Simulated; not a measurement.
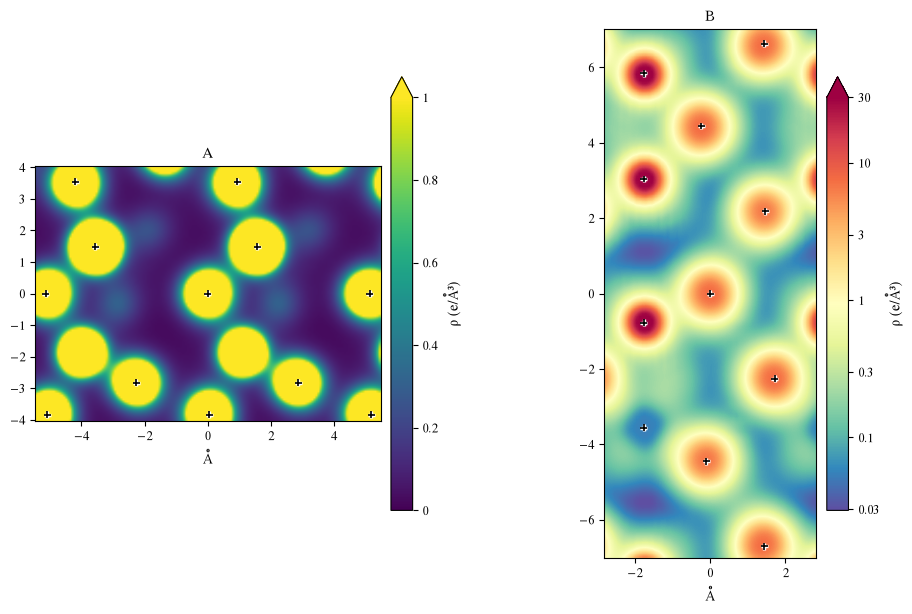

The valence charge density (pseudo) of 2 systems, each on a plane through atoms (crosses mark nuclei in the plane).

Computed with DFT, PBEsol, plane waves, PAW.

System 1: ZrO₂, the (011) plane of the conventional cell. Space group P2₁/c; a cell that goes back to a database of computed crystals (as listed there, or changed since), not necessarily the ambient phase; started from the monoclinic host prototype, which need not be the ambient phase.

```
CELL_PARAMETERS angstrom
5.12838 0.00000 -0.00136
0.00000 5.21099 0.00000
-0.88346 0.00000 5.22181
ATOMIC_POSITIONS crystal
Zr 0.27718 0.45674 0.70939
Zr 0.72282 0.95674 0.79061
Zr 0.72282 0.54326 0.29061
Zr 0.27718 0.04326 0.20939
O 0.44863 0.74229 0.97960
O 0.55137 0.24229 0.52040
O 0.55137 0.25771 0.02040
O 0.44863 0.75771 0.47960
O 0.06992 0.33632 0.34144
O 0.93008 0.83632 0.15856
O 0.93008 0.66368 0.65856
O 0.06992 0.16368 0.84144
```

System 2: AlGa₃O₆, the (010) plane of the conventional cell. Space group R3; a cell that goes back to a database of computed crystals (as listed there, or changed since), not necessarily the ambient phase; started from the corundum host prototype, which need not be the ambient phase.

```cif
data_structure
_symmetry_space_group_name_H-M 'P 1'
_symmetry_Int_Tables_number 1
_cell_length_a 4.9440
_cell_length_b 4.9440
_cell_length_c 13.3357
_cell_angle_alpha 90.000
_cell_angle_beta 90.000
_cell_angle_gamma 120.000
_cell_volume 282.30
loop_
_atom_site_label
_atom_site_type_symbol
_atom_site_fract_x
_atom_site_fract_y
_atom_site_fract_z
_atom_site_occupancy
Al1 Al 0.33333 0.66667 0.81620 1
Al2 Al 0.66667 0.33333 0.48287 1
Al3 Al 0.00000 0.00000 0.14953 1
Ga1 Ga 0.66667 0.33333 0.69230 1
Ga2 Ga 0.00000 0.00000 0.35897 1
Ga3 Ga 0.33333 0.66667 0.02564 1
Ga4 Ga 0.66667 0.33333 0.97791 1
Ga5 Ga 0.00000 0.00000 0.64457 1
Ga6 Ga 0.33333 0.66667 0.31124 1
Ga7 Ga 0.00000 0.00000 0.85502 1
Ga8 Ga 0.33333 0.66667 0.52169 1
Ga9 Ga 0.66667 0.33333 0.18835 1
O1 O 0.03317 0.66253 0.91396 1
O2 O 0.36650 0.32920 0.58063 1
O3 O 0.69984 0.99587 0.24729 1
O4 O 0.68392 0.69777 0.75001 1
O5 O 0.01725 0.36443 0.41667 1
O6 O 0.35059 0.03110 0.08334 1
O7 O 0.62937 0.96683 0.91396 1
O8 O 0.96270 0.63350 0.58063 1
O9 O 0.29603 0.30016 0.24729 1
O10 O 0.33747 0.37063 0.91396 1
O11 O 0.67080 0.03730 0.58063 1
O12 O 0.00413 0.70397 0.24729 1
O13 O 0.01384 0.31608 0.75001 1
O14 O 0.34718 0.98275 0.41667 1
O15 O 0.68051 0.64941 0.08334 1
O16 O 0.30223 0.98616 0.75001 1
O17 O 0.63557 0.65282 0.41667 1
O18 O 0.96890 0.31949 0.08334 1
```

Which map belongs to which system?

Answer. Panel A is system 1, ZrO₂: the plane holds Zr and O. Zr–O (2.17 Å): the density is about 0.58 e/Å³ at the midpoint. Panel B is system 2, AlGa₃O₆: the plane holds Al, Ga and O. Al–O (1.88 Å): the density is about 0.61 e/Å³ at the midpoint.

Cost: of two timed runs behind this (PBEsol relaxation; inputs of 10 to 12 atoms), the shorter needed 57 s of wall time and the longer 72 s, on 2 threads of AMD EPYC 7R13 (Zen 3), plus one NVIDIA H100 GPU for one of the runs. Launch command of the longer: `dft run input.yaml --threads 2 --pin off --max-ram 29491MiB --backend cpu --events-out ev --progress --plain --runs-dir out`. The machines were shared, so the times are rough. The program was a development build.
